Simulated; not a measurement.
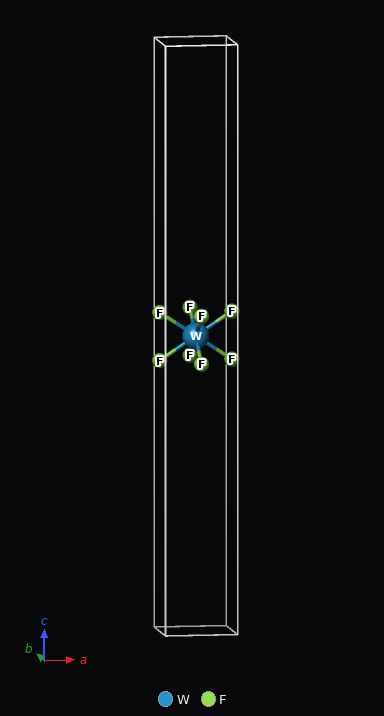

The crystal in a ball-and-stick representation, seen from the side at a slight tilt. The frame is the simulation cell; atoms at its boundary are shown with their periodic copies.

```yaml
crystal:
  lattice:
    - [3.49088, 0.00000, 0.00000]
    - [0.00000, 3.49088, 0.00000]
    - [0.00000, 0.00000, 28.42558]
  atoms:
    - { symbol: W, position: [0.50000, 0.50000, 0.50000] }
    - { symbol: F, position: [0.00000, 0.50000, 0.54068] }
    - { symbol: F, position: [0.50000, 0.00000, 0.45932] }
    - { symbol: F, position: [0.00000, 0.50000, 0.45932] }
    - { symbol: F, position: [0.50000, 0.00000, 0.54068] }
```

Computed with DFT PBE, scalar-relativistic, plane waves, PAW. Settings: E_cut = 420 eV, 8×8×1 k-mesh, Gaussian smearing of 0.02 eV, collinear spins. The state is ferromagnetic.

State the Bader charges by element.

Answer. W +2.59 e; F -0.65 e.

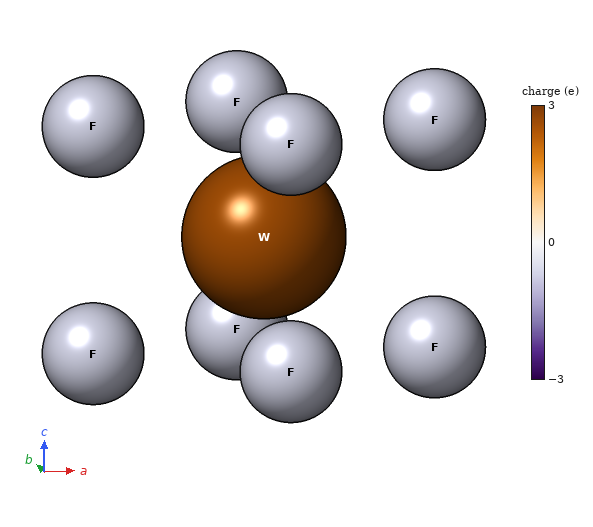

The atoms coloured by those charges.

Provenance: a structure type filled with these elements by a generator (whether the compound takes this form wasn't checked). Earlier steps of the study may have refined or changed the cell and positions. The program was used for an electronic-structure calculation on it.

Run time: the run behind this (5 atoms in its input, 2 SCF iterations) needed 1.7 min on one thread of Arm Neoverse V1, with a peak memory of 0.75 GiB. Command: `dft run input.yaml --threads 1 --pin off --max-ram 2048MiB --backend cpu --events-out ev --progress --plain --runs-dir out`. The host was shared, and the program was a development build.
